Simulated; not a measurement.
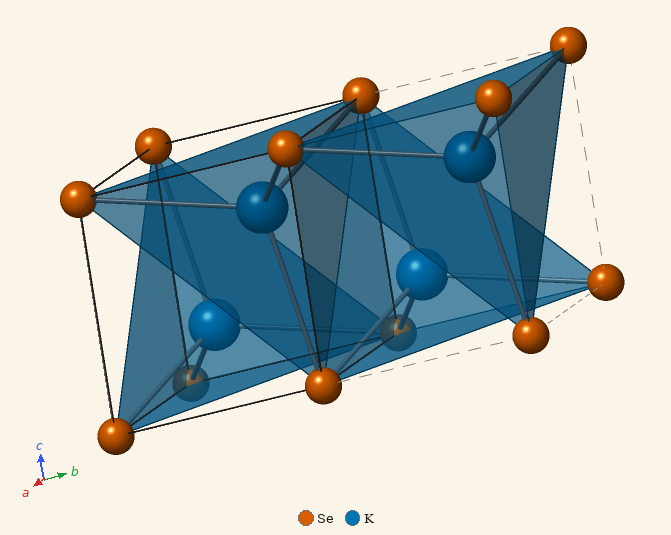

A polyhedral rendering, viewed slightly off an axis. One simulation cell is drawn solid; the view covers 1×2×1 cells.

The run was set up as follows:
```yaml
crystal:
  lattice:
    - [0.0, 4.0459652068, 4.0459652068]
    - [4.0459652068, 0.0, 4.0459652068]
    - [4.0459652068, 4.0459652068, 0.0]
  atoms:
    - { symbol: Se, position: [0.0, 0.0, 0.0] }
    - { symbol: K, position: [0.25, 0.25, 0.25] }
    - { symbol: K, position: [0.75, 0.75, 0.75] }
kpoints:
  mp_grid: { grid: [4, 4, 4] }
  band_path:
    path:
      - [0.0, 0.0, 0.0]
      - [0.5, 0.0, 0.5]
      - [0.625, 0.25, 0.625]
      - [0.375, 0.375, 0.75]
      - [0.5, 0.5, 0.5]
      - [0.5, 0.25, 0.75]
    npoints: 1
hamiltonian:
  xc: hse06
scf:
  occupations: { method: fixed }
  n_extra_bands: 4
output:
  forces: true
  stress: true
  eigenvalues: true
```

Computational set-up: DFT, HSE06, plane waves, PAW, plane waves up to 420 eV, 4×4×4 k-mesh, no spin polarisation.

> What is the electronic character?

A semiconductor at this level, with a gap of 2.61 eV, indirect; the smallest direct gap is 2.65 eV.

> What is the pressure at this volume?

The computed pressure is -1.8 GPa (stretched: it would shrink).

Origin of the cell: a structure type filled with these elements by a generator (whether the compound takes this form wasn't checked). The cell was then strained or its atoms displaced on purpose. The program was used for an electronic-structure calculation on it.

The HSE06 single point behind this (3 atoms in its input) took 25 s of wall time on 4 threads (processor not recorded). The program was a development build.
